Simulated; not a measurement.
AlRu: geometry relaxation (part 1 of 2)

System: AlRu (Pm-3m, 2 atoms in the cell).
Method: DFT, PBE, PAW with the program's default frozen-core files, scalar-relativistic, no spin polarisation.

The structure was built on a prototype by a generator; it need not be a known phase. Its volume is 0.82 times that of the source entry. It belongs to a series of runs on one base structure; here: CsCl relaxed under pressure, PAW files. Figures and captions count atoms from 1; the log counts them from 0 in places.

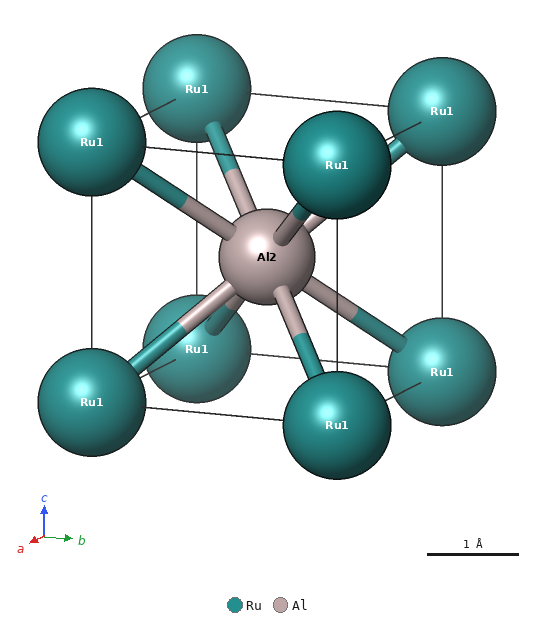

**Figure 1.** The input geometry (ball-and-stick view of the cell of the calculation, seen slightly off an axis; atoms are numbered from 1 in the order of the input).

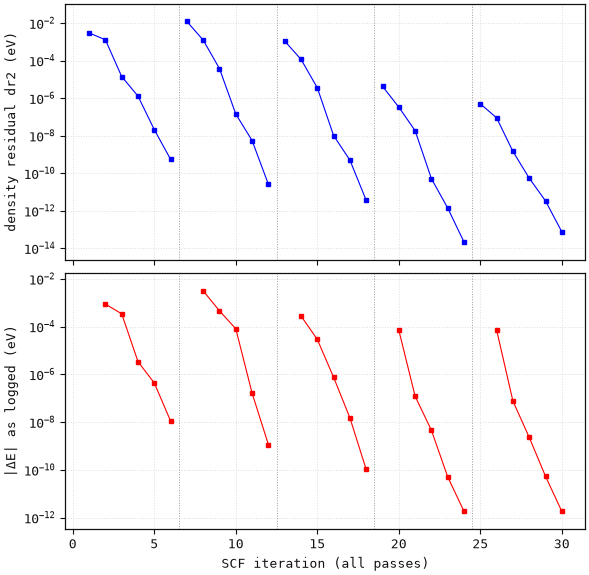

**Figure 2.** Convergence of the self-consistent field: density residual dr2 and size of the energy change against the SCF iteration. The dotted lines part the SCF passes of the relaxation: geometry steps, rejected trials and re-solves on a re-selected basis. The 5 passes take 6 iterations each, 30 in all.

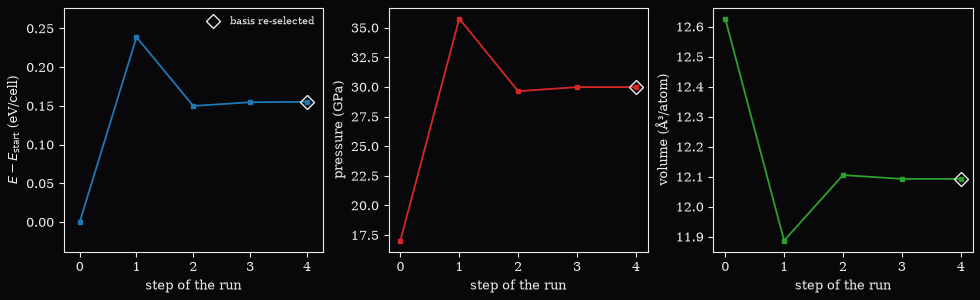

**Figure 3.** Progress of the relaxation, step by step (the first geometry is step 0 here and step 1 in the log).

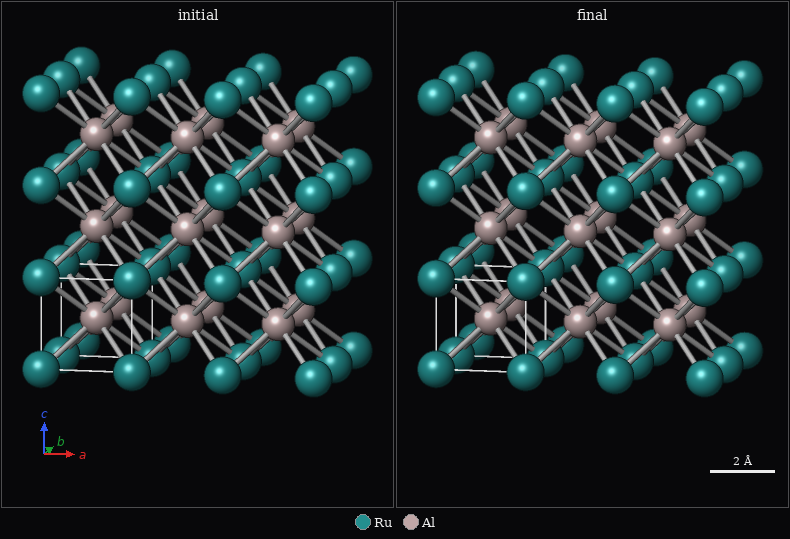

**Figure 4.** Before (left) and after (right) the relaxation, at one scale (ball-and-stick view of the cell of the calculation, repeated 3 × 2 × 3, seen slightly off an axis). No atom moves by more than 0.005 Å relative to the cell. The volume changes by −4.2 %, with a = b = c 2.934 → 2.892 Å (−1.4 %). Among the contacts that change: Ru1–Al2 2.541 → 2.504 Å. The space group stays Pm-3m (No. 221). After 3 geometry steps the energy has risen by 0.155 eV per cell of the calculation. All forces vanish by symmetry, so only the cell relaxes. Pressure: 17.04 GPa at the start and 29.99 GPa at the end. A last SCF at the same geometry on a re-selected plane-wave basis shifts the energy by +0.5 meV per cell of the calculation. (Atoms are counted from 1 in the order of the input.)

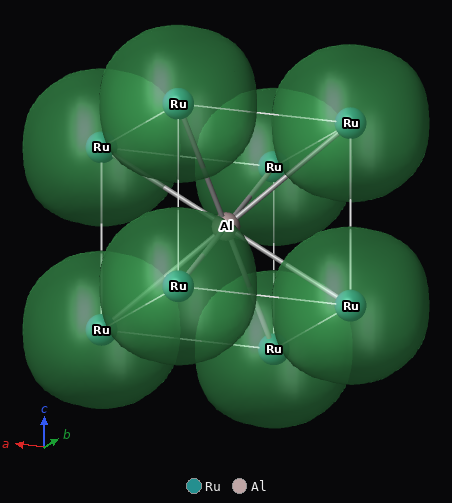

**Figure 5.** Isosurface of the valence pseudo-density at 0.4 e/Å³ (green), seen at an oblique angle. Sticks mark near contacts. The outline is the cell set on symmetry axes. At this value the density breaks into separate islands; it holds about 75 % of the electrons treated as valence (semicore included). It is pinched off along the Al–Ru (2.50 Å) contacts. On the grid the lowest density along these lines, outside the cores, is 0.3 e/Å³ (Al–Ru, 2.50 Å). In a PAW calculation such maps are meaningful between the atoms, not at the nuclei.

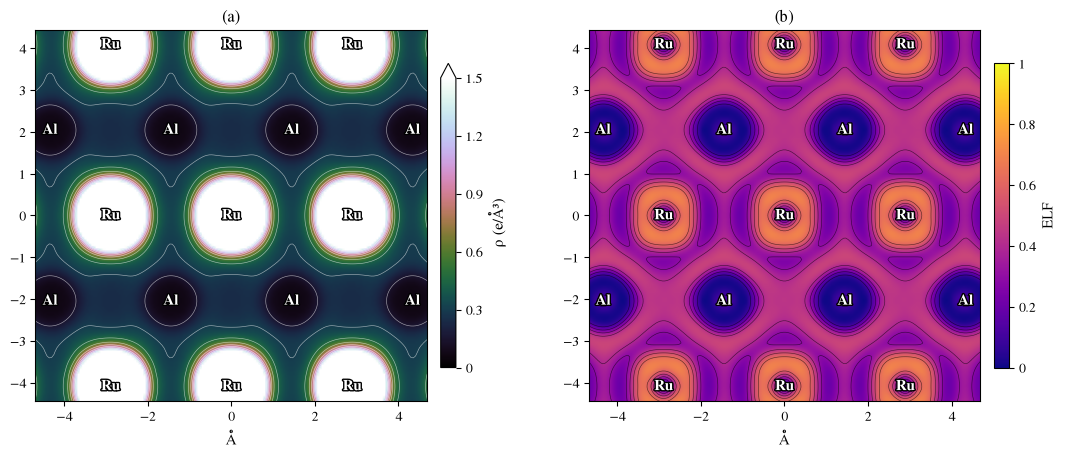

**Figure 6.** (a) valence pseudo-density; (b) ELF on the (110) plane of the conventional cell. Al–Ru (2.50 Å): ρ is about 0.41 e/Å³ halfway; the ELF is about 0.35 at the midpoint; no localised pair between them. Away from the nuclei the density in this plane falls to 0.24 e/Å³ at its lowest. The strong features right at Ru lie inside the PAW spheres (semicore, d or f shells) and say nothing about bonding.

The input and output of the run follow.

Input:
```yaml
crystal:
  lattice:
    - [2.9338756167, 0.0, 0.0]
    - [0.0, 2.9338756167, 0.0]
    - [0.0, 0.0, 2.9338756167]
  atoms:
    - { symbol: Ru, position: [0.0, 0.0, 0.0] }
    - { symbol: Al, position: [0.5, 0.5, 0.5] }
kpoints:
  mp_grid: { grid: [14, 14, 14] }
scf:
  occupations: { method: fermi_dirac, width: 0.1 }
hamiltonian:
  xc: pbe
  pseudopotentials: { kind: paw }
output:
  forces: true
  stress: true
  eigenvalues: true
  write_density: true
  write_potential: true
  elf: true
  volumetric_format: npy
relax:
  f_tol: 0.005
  max_steps: 40
  cell: { p_target: 30.0, stress_tol: 0.03 }
```

Launched with:
```bash
dft run input.yaml --threads 1 --pin off --max-ram 3584MiB --backend cpu --events-out ev --progress --plain --runs-dir out
```

The program's output:
```
Engine: dft, x86_64-unknown-linux-gnu
Pseudopotentials: kind: paw
Pseudopotential: Ru, paw, valence charge 16, recommended cutoff 420 eV (normal), Ru.paw
Pseudopotential: Al, paw, valence charge 3, recommended cutoff 420 eV (normal), Al.paw
Functional definition: PBE
  parameter kappa = 0.804
  parameter beta = 0.06672455060314922
  exchange = pbe_x(kappa = kappa, mu = beta*pi^2/3)
  correlation = pbe_c(beta = beta)
Crystal: 2 atoms, lattice volume = 25.254 Å³
Basis set: ecut = 420 eV, 485 PW (Γ), exchange–correlation on 40×40×40 points (8 copies of the dense FFT grid, shifted against one another)
Bands: 14, of which v1, the nominal top of the filled ones, is band 10 counted from 1 (9 counted from 0)
Symmetry: 48 space group operations
Space group: Pm-3m (ITA 221), of the structure as read, at distance tolerance 2.9e-5 Å
k-points: 120 of 2744
Non-local potential: Ru, projectors of the file, l = 0: 3, l = 1: 2, l = 2: 2, l = 3: 1
Non-local potential: Al, projectors of the file, l = 0: 2, l = 1: 2, l = 2: 1
PAW form: soft (Blöchl's): semilocal exchange-correlation on the pseudo side does not see the compensation charge
PAW one-centre angular grid: Ru, 590 points (default); XC on 64 Gauss nodes
PAW one-centre angular grid: Al, 110 points (default); XC on 64 Gauss nodes
Initial density: superposition of atomic densities (neutral atoms: chi_scale 0, normalization atom), corrected by the library's trained network
Initial wavefunctions: pseudopotential atomic-orbital guess
Functional: x = pbe(κ = 0.804, μ = 0.2195149727645171), c = pbe(β = 0.06672455060314922)
SCF iter   1: F=—  HF=-6417.399099 eV  |F-HF|=—  |Δ(HF+E_count)|=         —  Δρ=3.70e-3  dr2=3.03e-3  ethr=1.77e-3  ⟨swp⟩=5.0  Hψ=8907  notcnv=0
preconditioner: auto → none  [metal: Δε(μ)=0.012 eV  Ē_g=9.379 eV  σ=0.100 eV  W_gap=0.03  n_scr=6 (ndim 8)  ℏωp=24.5 eV  f_vac=0.000  D(μ)=1.58/eV (n_scr^D=18)  sad-step TF]
SCF iter   2: F=—  HF=-6417.398218 eV  |F-HF|=—  |Δ(HF+E_count)|=   8.81e-4  Δρ=2.21e-3  dr2=1.30e-3  ethr=1.59e-5  ⟨swp⟩=2.1  Hψ=2905  notcnv=0
SCF iter   3: F=—  HF=-6417.397873 eV  |F-HF|=—  |Δ(HF+E_count)|=   3.45e-4  Δρ=3.01e-4  dr2=1.43e-5  ethr=6.86e-6  ⟨swp⟩=2.1  Hψ=2081  notcnv=0
SCF iter   4: F=—  HF=-6417.397876 eV  |F-HF|=—  |Δ(HF+E_count)|=   3.43e-6  Δρ=8.81e-5  dr2=1.29e-6  ethr=7.51e-8  ⟨swp⟩=2.0  Hψ=2793  notcnv=0
iter 5 did not close the SCF: its close was put off for the readings that it lacked (scf_convergence_deferred on its scf_iter line)
SCF iter   5: F=-6417.397876 eV  HF=-6417.397876 eV  |F-HF|=2.03e-8  |Δ(HF+E_count)|=   4.36e-7  Δρ=1.46e-5  dr2=2.11e-8  ethr=6.79e-9  ⟨swp⟩=2.4  Hψ=2634  notcnv=0
SCF iter   6: F=-6417.397876 eV  HF=-6417.397876 eV  |F-HF|=3.03e-10  |Δ(HF+E_count)|=   1.11e-8  Δρ=2.77e-6  dr2=5.54e-10  ethr=1.11e-10  ⟨swp⟩=5.2  Hψ=8558  notcnv=0
SCF 1 converged in 6 iterations: F = -6417.397876 eV  dr2 = 5.54e-10
  greatest PAW one-centre occupation: 0.999 electrons in one spin orbital (limit 2), on the Ru atom at site 0 (counted from 0), in its partial waves of l = 0
relax step   1: F+E_penalty+E_count = -6417.39787598 eV  Δ(F+E_penalty+E_count) = +0.000e0 eV  max|allowed force component| = 1.200e-30 eV/Å  Δτ_max = 0.0000 Å  P = +17.035 GPa  Ω = 25.254 Å³  (6 SCF iters, dr2 threshold 1.00e-7 eV, accepted)
Crystal: 2 atoms, lattice volume = 23.774 Å³
Basis set: ecut = 420 eV, 461 PW (Γ), exchange–correlation on 40×40×40 points (8 copies of the dense FFT grid, shifted against one another)
Initial density: handed on by an earlier stage of this run
Initial wavefunctions: those handed on with the density
iter 1 solved again at ethr=6.51e-5 eV; its pass at ethr=3.10e-3 eV (dr2=1.24e-2 eV) is discarded
SCF iter   1: F=—  HF=-6417.162583 eV  |F-HF|=—  |Δ(HF+E_count)|=         —  Δρ=6.43e-3  dr2=1.23e-2  ethr=6.51e-5  ⟨swp⟩=1.2  Hψ=10765  notcnv=0
preconditioner: auto → none  [metal: Δε(μ)=0.012 eV  Ē_g=9.901 eV  σ=0.100 eV  W_gap=0.03  n_scr=6 (ndim 8)  ℏωp=25.3 eV  f_vac=0.000  D(μ)=1.46/eV (n_scr^D=18)]
SCF iter   2: F=—  HF=-6417.159425 eV  |F-HF|=—  |Δ(HF+E_count)|=   3.16e-3  Δρ=2.35e-3  dr2=1.25e-3  ethr=6.50e-5  ⟨swp⟩=2.0  Hψ=2177  notcnv=0
SCF iter   3: F=—  HF=-6417.158968 eV  |F-HF|=—  |Δ(HF+E_count)|=   4.57e-4  Δρ=4.08e-4  dr2=3.78e-5  ethr=6.58e-6  ⟨swp⟩=2.1  Hψ=2547  notcnv=0
SCF iter   4: F=—  HF=-6417.159050 eV  |F-HF|=—  |Δ(HF+E_count)|=   8.14e-5  Δρ=4.72e-5  dr2=1.43e-7  ethr=1.99e-7  ⟨swp⟩=2.3  Hψ=2298  notcnv=0
iter 5 did not close the SCF: its close was put off for the readings that it lacked (scf_convergence_deferred on its scf_iter line)
SCF iter   5: F=-6417.159050 eV  HF=-6417.159050 eV  |F-HF|=4.89e-9  |Δ(HF+E_count)|=   1.63e-7  Δρ=4.86e-6  dr2=5.52e-9  ethr=7.53e-10  ⟨swp⟩=2.3  Hψ=2711  notcnv=0
SCF iter   6: F=-6417.159050 eV  HF=-6417.159050 eV  |F-HF|=1.36e-11  |Δ(HF+E_count)|=   1.15e-9  Δρ=5.08e-7  dr2=2.57e-11  ethr=2.90e-11  ⟨swp⟩=4.6  Hψ=8575  notcnv=0
SCF 2 converged in 6 iterations: F = -6417.159050 eV  dr2 = 2.57e-11
relax step   2: F+E_penalty+E_count = -6417.15904992 eV  Δ(F+E_penalty+E_count) = +2.388e-1 eV  max|allowed force component| = 8.217e-32 eV/Å  Δτ_max = 0.0000 Å  P = +35.771 GPa  Ω = 23.774 Å³  energy of the carried Pulay correction = +7.211e-4 eV  (6 SCF iters, dr2 threshold 2.00e-7 eV, accepted)
Crystal: 2 atoms, lattice volume = 24.211 Å³
iter 1 solved again at ethr=5.41e-6 eV; its pass at ethr=3.10e-3 eV (dr2=1.03e-3 eV) is discarded
```

The run behind this (2 atoms in its input) took 6.5 s (wall time) on one thread of Intel Xeon 6975P-C (Granite Rapids), with a peak memory of 0.36 GiB. The host was shared, so the time is rough. The program was a development build.
